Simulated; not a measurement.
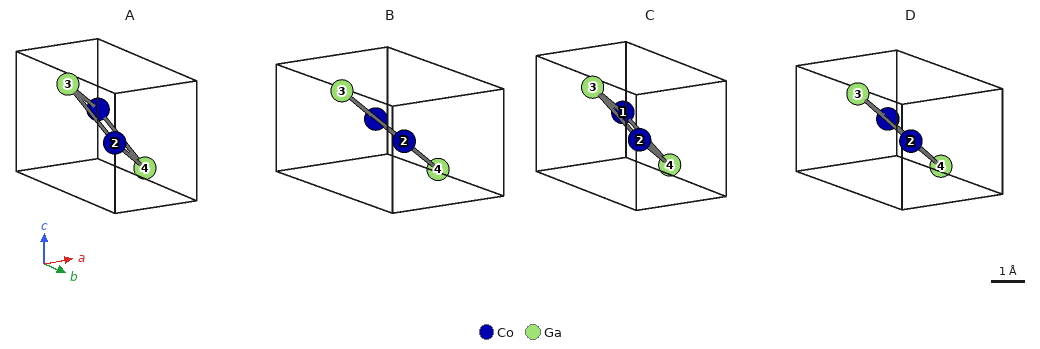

4 geometries from one relaxation of a crystal of GaCo (a generated structure, set up in Cmcm), in shuffled order. A ball-and-stick model of the cell of the calculation, seen from a free direction.

These are results of DFT, PAW plane waves, r2SCAN, not measurements. Settings: plane-wave cutoff 500 eV; k-point mesh 5 × 5 × 5; occupations fermi dirac; smearing width 0.1 eV; no spin polarisation; cell and atoms relaxed; at most 40 steps.

### Put them in the order of the run, from the start to the converged end.

B, D, C, A. They are steps 0, 2, 4, 16, at +504 meV per atom, +102 meV per atom, +24.9 meV per atom relative to the last. After 12 accepted moves (16 points after the start) the energy has fallen by 504 meV per atom. Largest force component: 2.4 eV/Å at the start, 0.00034 eV/Å at the end. The pressure goes from −17.71 to −0.01 GPa. The line search rejected the trial steps at points 6, 14 of the run, counted from 0. At 2 points the geometry stayed and the basis and grid were re-selected for the new cell (energy shift of 0.2 meV per atom at most each time). The largest moves relative to the cell, 0.096 Å, are those of Ga3 and Ga4. Ga4 goes along [1 −2 0]. Largest moves by element: Ga 0.096 Å, Co 0.074 Å. The volume changes by −21.4 %, with a 3.723 → 2.728 Å (−26.7 %), b 5.054 → 4.703 Å (−7.0 %), c 3.525 → 3.949 Å (+12.0 %), γ 68.4° → 73.1°. Near-neighbour distances that change, for instance: Co1–Ga3 2.622 → 2.341 Å, Ga3–Ga4 2.354 → 2.597 Å, Co1–Ga3 (another image) 2.789 → 2.554 Å, Co1–Ga4 2.615 → 2.446 Å. The space group stays Cmcm (No. 63). Cost: 3.4 min on 1 thread of Arm Neoverse V2, with other jobs on the host, peak memory 0.52 GiB.
